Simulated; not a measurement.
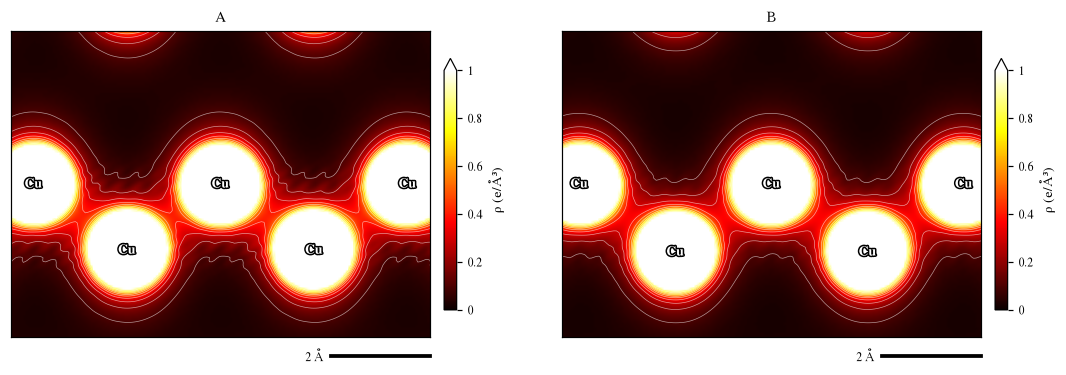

Cu. The valence pseudo-density of two cells that differ in size, on the (011̄) plane of each (indices in the axes of the calculation cell), at one length scale and on one colour scale: B has 20.5 Å³ an atom and A 18.8.

Method: DFT, BLYP, plane waves (420 eV) with PAW, scalar-relativistic.

Core electrons are frozen (PAW), and the valence fields are smoothed inside the atomic spheres.

> What changes from the larger cell to the smaller?

From the larger cell to the smaller, the shortest Cu–Cu contact goes from 2.37 to 2.30 Å, and the density at its midpoint from 0.36 to 0.41 e/Å³.

Timing: of two timed runs behind this (inputs of 2 atoms), the shorter needed 1 s of wall time and the longer 1.8 s, on 2 threads of AMD EPYC 9R45 (Zen 5). The hosts were shared, so the times are rough. The program was a development build.
